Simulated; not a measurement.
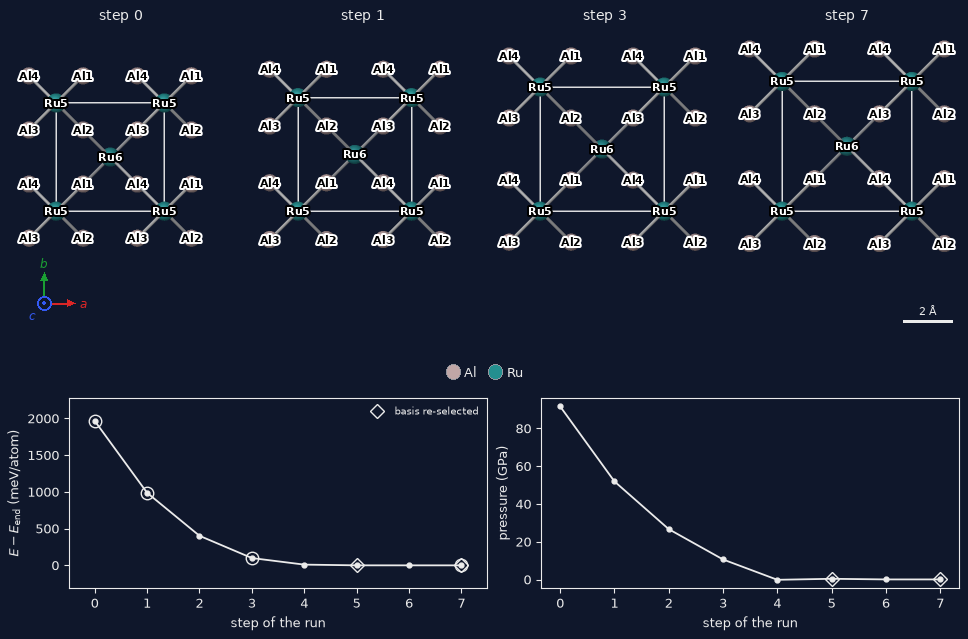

Frames of a relaxation of a crystal of Al$_{2}$Ru (built on the cuprite type) (coarse preliminary run), marked on the history of the run. A ball-and-stick model of the cell of the calculation, seen along the c axis.

Case: cuprite type (Pn-3m, No. 224).

Level of theory: DFT r2SCAN, scalar-relativistic, plane waves, PAW.

Input file:
```yaml
crystal:
  lattice:
    - [4.4430100874, 0.0, 0.0]
    - [0.0, 4.4430100874, 0.0]
    - [0.0, 0.0, 4.4430100874]
  atoms:
    - { symbol: Al, position: [0.25, 0.25, 0.25] }
    - { symbol: Al, position: [0.25, 0.75, 0.75] }
    - { symbol: Al, position: [0.75, 0.75, 0.25] }
    - { symbol: Al, position: [0.75, 0.25, 0.75] }
    - { symbol: Ru, position: [0.0, 0.0, 0.0] }
    - { symbol: Ru, position: [0.5, 0.5, 0.5] }
basis:
  ecutwfc: 500
kpoints:
  mp_grid: { grid: [4, 4, 4] }
hamiltonian:
  xc: r2scan
scf:
  occupations: { method: gaussian, width: 0.1 }
  lower_state_search: "off"
output:
  forces: true
  stress: true
  eigenvalues: true
relax:
  adjacent_minimum: "off"
  f_tol: 0.04
  max_steps: 70
  cell: { stress_tol: 0.4 }
```

Launched with:
```bash
dft run input.yaml --threads 1 --pin off --max-ram 3072MiB --backend cpu --events-out ev --progress --plain --runs-dir out
```

### Describe the path.

The atoms keep their places relative to the cell (all moves are under 0.005 Å). Cell: a = b = c 4.443 → 5.326 Å (+19.9 %). Volume +72.2 %. Near-neighbour distances that change, for instance: Al1–Ru5 1.924 → 2.306 Å. The space group stays Pn-3m (No. 224). Over 5 accepted moves (7 points after the start) the energy falls by 1968 meV per atom. All forces vanish by symmetry, so only the cell relaxes. The pressure goes from 91.68 to 0.09 GPa. The SCF was repeated twice at an unchanged geometry on a basis and grid sized afresh for the cell, which shifted the energy by 9.7 meV per atom at most. Cost: 53 s on 1 thread of Arm Neoverse V1 (shared host), peak memory 0.66 GiB. Energy changes below include the shifts from bases selected anew. From step 0 to 1: volume +15.3 %, energy −980 meV per atom. From step 1 to 3: volume +30.6 %, energy −889 meV per atom. From step 3 to 7: volume +14.3 %, energy −99.4 meV per atom.

```csv
step,"E − E(0), meV/atom","pressure, GPa","volume, Å³/atom",note
0,0.00,91.68,14.618,
1,-979.61,51.96,16.862,
2,-1565.29,26.71,19.324,
3,-1868.34,10.65,22.028,
4,-1957.80,-0.11,25.038,
5,-1967.49,0.43,25.038,"same geometry, new basis"
6,-1967.68,0.09,25.173,
7,-1967.70,0.09,25.173,"same geometry, new basis"
```
